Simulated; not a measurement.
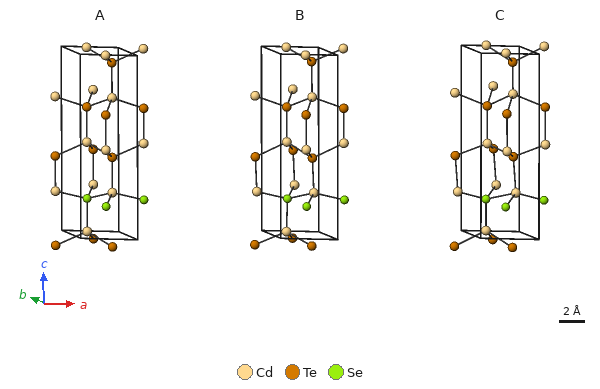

3 geometries from one relaxation of solid Cd4Te3Se (a generated structure, set up in P1) (coarse preliminary run), in shuffled order. The picture is a ball-and-stick view of the cell of the calculation, seen slightly off an axis.

All numbers below come from DFT PBE, scalar-relativistic, plane waves, PAW. Settings: plane-wave cutoff 420 eV; k-point mesh 3 × 3 × 1; occupations gaussian; smearing width 0.1 eV; no spin polarisation; cell and atoms relaxed; force threshold 0.025 eV/Å; at most 60 steps.

> Put them in the order of the run, from the start to the converged end.

C, B, A. They are steps 0, 1, 5, at +72.7 meV per atom, +7.7 meV per atom relative to the last. The atom that moves furthest relative to the cell is a Cd atom (0.25 Å roughly along [0 −2 −1]). By element the largest moves are Cd 0.25 Å, Te 0.18 Å, Se 0.15 Å. The drawn cell changes as follows: a 4.741 → 4.647 Å (−2.0 %), b 4.645 → 4.647 Å (+0.1 %), c 15.029 → 14.935 Å (−0.6 %), α 90.2° → 90.0°, β 89.4° → 90.0°, γ 120.9° → 120.0°; the volume changes by −1.6 %. Among the contacts that change: Cd–Se 2.491 → 2.780 Å, Cd–Se 3.025 → 2.781 Å, Cd–Te 2.640 → 2.847 Å, Cd–Te 3.024 → 2.849 Å. Bond angles that change, for instance: Se–Cd–Se 103.2° → 113.3°, Cd–Se–Cd 103.2° → 113.3°, Cd–Te–Cd 118.8° → 108.7°. Within 0.06 Å the space group is P1 at the start and P3m1 at the end; at a tighter tolerance it can be lower. Over 4 accepted moves (5 points after the start) the energy falls by 72.7 meV per atom. The largest force component goes from 1.5 to 0.0038 eV/Å. The pressure goes from 0.50 to 0.01 GPa. The SCF was repeated once at an unchanged geometry on a basis and grid sized afresh for the cell, which shifted the energy by 0.1 meV per atom at most.

Time and hardware: a run of the PBE cell relaxation behind this (8 atoms in its input) took 25 s of wall time on 4 threads of Arm Neoverse V2, with a peak memory of 0.84 GiB. The command was `dft run input.yaml --threads 4 --pin off --max-ram 8192MiB --backend cpu --events-out ev --progress --plain --runs-dir out`. The host was shared, so the time is rough. The program was a development build.
